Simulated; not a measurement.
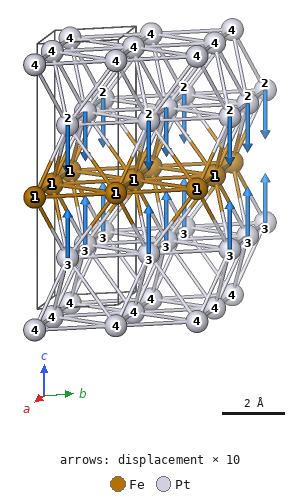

A relaxation of solid FePt3 (a generated structure, set up in P-6m2) (coarse preliminary run). The starting structure is drawn; blue arrows show the displacements (the part carried along by the change of the cell is left out), 10 times their true length.

A ball-and-stick model of the cell of the calculation, repeated 3 × 3 × 1 with one cell outlined, seen slightly off an axis.

The calculation used DFT PBE, scalar-relativistic, plane waves, PAW. (plane-wave cutoff 420 eV; k-point mesh 6 × 6 × 2; occupations gaussian; smearing width 0.1 eV; collinear spin; cell and atoms relaxed; force threshold 0.04 eV/Å; at most 70 steps)

### What did the optimiser do to the structure, and how much energy did it gain?

The largest moves relative to the cell, 0.17 Å, are those of Pt2 and Pt3. Pt3 goes along +c. Fe stays in place. The volume changes by −0.1 %, with a = b 2.796 → 2.749 Å (−1.7 %), c 8.806 → 9.104 Å (+3.4 %). Near-neighbour distances that change, for instance: Pt2–Pt4 2.730 → 2.912 Å, Fe1–Pt2 2.730 → 2.641 Å, Pt2–Pt2 2.796 → 2.749 Å, Fe1–Fe1 2.796 → 2.749 Å. The space group stays P-6m2 (No. 187). After 4 accepted moves (5 points after the start) the energy has fallen by 107 meV per atom. The largest force component goes from 2.1 to 0.0049 eV/Å. The pressure goes from 2.74 to −0.03 GPa. At 1 point the geometry stayed and the basis and grid were re-selected for the new cell (energy shift of less than 0.05 meV per atom at most each time).

Limits of the set-up: the k-point mesh may be coarse for a cell with partly filled bands.

Time and hardware: the PBE cell relaxation behind this (4 atoms in its input) took 40 s of wall time on one thread of AMD EPYC 7R43 (Zen 3), with a peak memory of 0.41 GiB. Command: `dft run input.yaml --threads 1 --pin off --max-ram 2560MiB --backend cpu --events-out ev --progress --plain --runs-dir out`. The host was shared, and the program was a development build.
